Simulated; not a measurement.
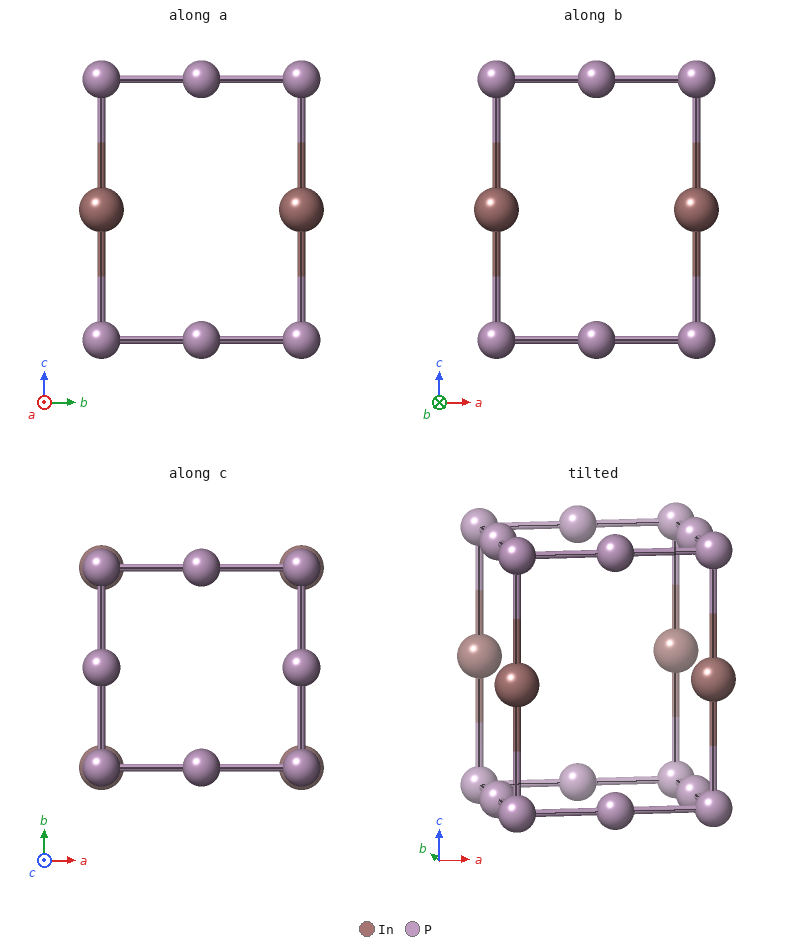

An orthographic ball-and-stick view of the structure, along the a axis, along the b axis, along the c axis and slightly off an axis. The wireframe shows the conventional unit cell.

Lattice parameters: a = 4.4698 Å, b = 4.4698 Å, c = 5.8274 Å, α = 90.000°, β = 90.000°, γ = 90.000°.

### Give the structure in the form of a CIF with its space group and independent sites.

```cif
data_structure
_symmetry_space_group_name_H-M 'P 4/m m m'
_symmetry_Int_Tables_number 123
_cell_length_a 4.4698
_cell_length_b 4.4698
_cell_length_c 5.8274
_cell_angle_alpha 90.000
_cell_angle_beta 90.000
_cell_angle_gamma 90.000
_cell_volume 116.43
loop_
_atom_site_label
_atom_site_type_symbol
_atom_site_symmetry_multiplicity
_atom_site_Wyckoff_symbol
_atom_site_fract_x
_atom_site_fract_y
_atom_site_fract_z
_atom_site_occupancy
In1 In 1 b 0.0000 0.0000 0.5000 1
P1 P 2 f 0.5000 0.0000 0.0000 1
P2 P 1 a 0.0000 0.0000 0.0000 1
```

The model was built from a random cell made by a generator, so it need not be a real form of the compound. The picture shows the end point of a geometry optimisation with DFT PBE, scalar-relativistic, plane waves, PAW.

Run time: the PBE cell relaxation behind this (4 atoms in its input) needed 43 s (wall time) on one thread of Intel Xeon Platinum 8488C (Sapphire Rapids), with a peak memory of 0.53 GiB. Launch command: `dft run input.yaml --threads 1 --pin off --max-ram 2560MiB --backend cpu --events-out ev --progress --plain --runs-dir out`. The host was shared with other jobs. The program was a development build.
